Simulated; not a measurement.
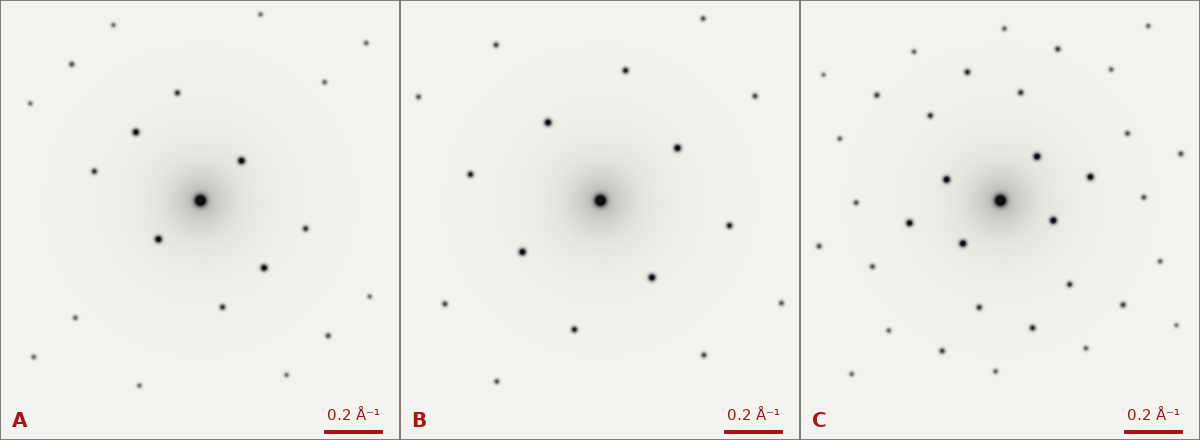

Simulated selected-area electron diffraction patterns (300 kV, kinematic approximation, thin crystal, B = 0.5 Å² for all atoms).

All three come from Ca, space group Fd-3m (No. 227), a = 8.66 Å. Structure: the input geometry of an electronic-structure calculation (not necessarily at equilibrium); the starting structure was generated, so it need not be a known form of this composition.

Q: Assign the zone axes [001], [110], [211] to A, B and C.

A: A is [211]: rectangular net of -1 1 1 at d = 5.00 Å and 0 -2 2 at d = 3.06 Å, at 90.0°. B is [001]: square net of 2 -2 0 at d = 3.06 Å and 2 2 0 at d = 3.06 Å, at 90.0°. C is [110]: centred rectangular net of -1 1 -1 at d = 5.00 Å and -1 1 1 at d = 5.00 Å, at 70.5°.

Cost: the calculation behind this (2 atoms in its input) needed 21 s of wall time on one thread of Intel Xeon Platinum 8259CL (Skylake/Cascade Lake). The host was shared, and the program was a development build.
